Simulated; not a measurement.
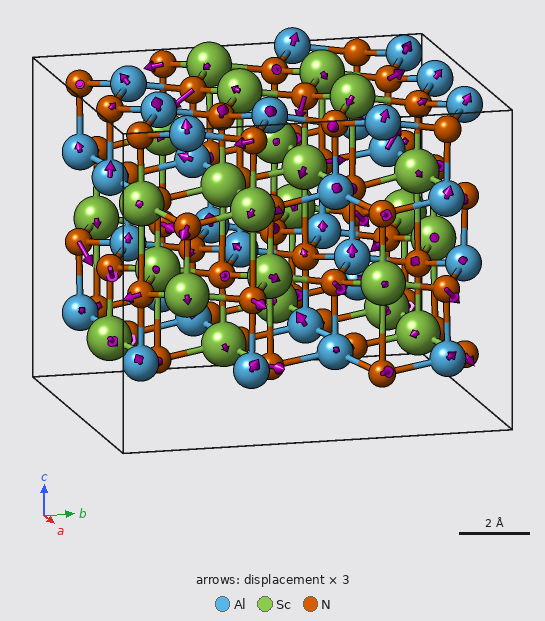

A relaxation of crystalline Al₂₇Sc₂₁N₄₈ (a generated structure, set up in P1). The starting structure is drawn; purple arrows show the displacements (the part carried along by the change of the cell is left out), 3 times their true length.

Style: ball-and-stick. Shown: the cell of the calculation, slightly off an axis.

The calculation used DFT, PBEsol, PAW, plane waves. Settings: plane-wave cutoff 420 eV; k-point mesh 1 × 1 × 1; mesh shifted by (0.5, 0.5, 0.5); no spin polarisation; cell relaxed at fixed alpha, beta, gamma; force threshold 0.03 eV/Å; at most 80 steps.

> What happened in the run?

The largest moves relative to the cell, 0.30 Å, are those of N atoms. By element the largest moves are N 0.30 Å, Al 0.29 Å, Sc 0.16 Å. The volume changes by +0.7 %, with a 10.104 → 10.045 Å (−0.6 %), b 11.667 → 11.590 Å (−0.7 %), c 9.500 → 9.692 Å (+2.0 %). Among the contacts that change: N–Sc 1.918 → 2.168 Å, Al–N 2.076 → 1.869 Å, Al–N 2.092 → 1.887 Å, Sc–Sc 3.335 → 3.536 Å. Bond angles that change, for instance: Al–N–Al 96.7° → 113.9°, Al–N–Al 97.6° → 111.7°, Al–N–Al 98.9° → 112.4°. The space group stays P1 (No. 1). After 9 geometry steps the energy has fallen by 124 meV per atom. The largest force component goes from 3.6 to 0.0052 eV/Å. Pressure: 3.21 GPa at the start and 0.01 GPa at the end.

Time and hardware: the run behind this (96 atoms in its input) took 1.8 min (wall time) on 7 threads of Arm Neoverse V2. The host was shared, and the program was a development build.
